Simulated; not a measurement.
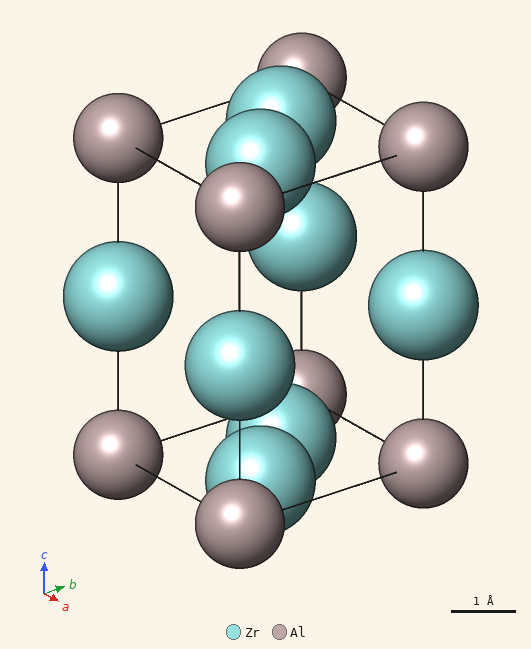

Spheres-only drawing of the structure, looking slightly off an axis. The lines enclose the conventional unit cell; boundary atoms appear with their images. Cell: a = 4.85 Å, b = 4.85 Å, c = 5.16 Å, α = 90.00°, β = 90.00°, γ = 120.00°.

Starting structure: a structure type filled with these elements by a generator (whether the compound takes this form wasn't checked). Earlier steps of the study, as a rule a relaxation of our own, may have changed the cell and positions, so they can lie some per cent off the listed ones. A calculation with the program used it as input.

Question: Describe the arrangement of the atoms.

Answer: The stoichiometry is Zr₃Al. It belongs to space group P6/mmm (No. 191) and has a primitive hexagonal lattice. In the cell are 3 Zr, 1 Al, which makes 1 formula unit. The neighbours of Al are eight Zr at about 2.6 to 2.8 Å. Zr takes two kinds of site: 1b with two Al in a linear arrangement at about 2.6 Å; 2c with three Zr and three Al (about 2.8 Å to Zr, 2.8 Å to Al). Some metal-metal contacts may not be counted.

All computed values are from the program, DFT PBE, scalar-relativistic, plane waves, PAW. Settings: cutoff 420 eV, Brillouin-zone sampling on a 12×12×10 mesh, Gaussian smearing of 0.1 eV, no spin polarisation.

Question: What is the band gap, if any?

Answer: No gap: in this calculation bands cross the Fermi level.

Question: How charged are the atoms, by the Bader scheme?

Answer: Zr +0.24 to +0.67 e; Al -1.15 e.

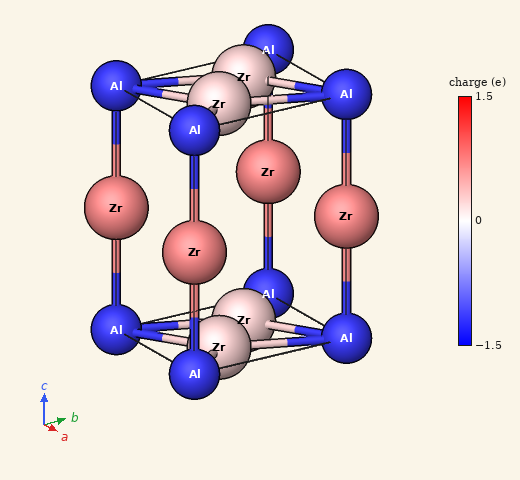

The atoms coloured by those charges. The run's cell of 4 atoms is drawn.

Question: Is this an equilibrium geometry for the method given?

Answer: Yes. All forces vanish to within 0.01 eV/Å. The pressure is 0.0 GPa, close to zero.

Time and hardware: the PBE single point behind this (4 atoms in its input) took 59 s of wall time on one thread of Intel Xeon Platinum 8581C (Emerald Rapids), with a peak memory of 0.69 GiB. Command: `dft run input.yaml --threads 1 --pin off --max-ram 2560MiB --backend cpu --events-out ev --progress --plain --runs-dir out`. The host was shared, so the time is rough. The program was a development build.
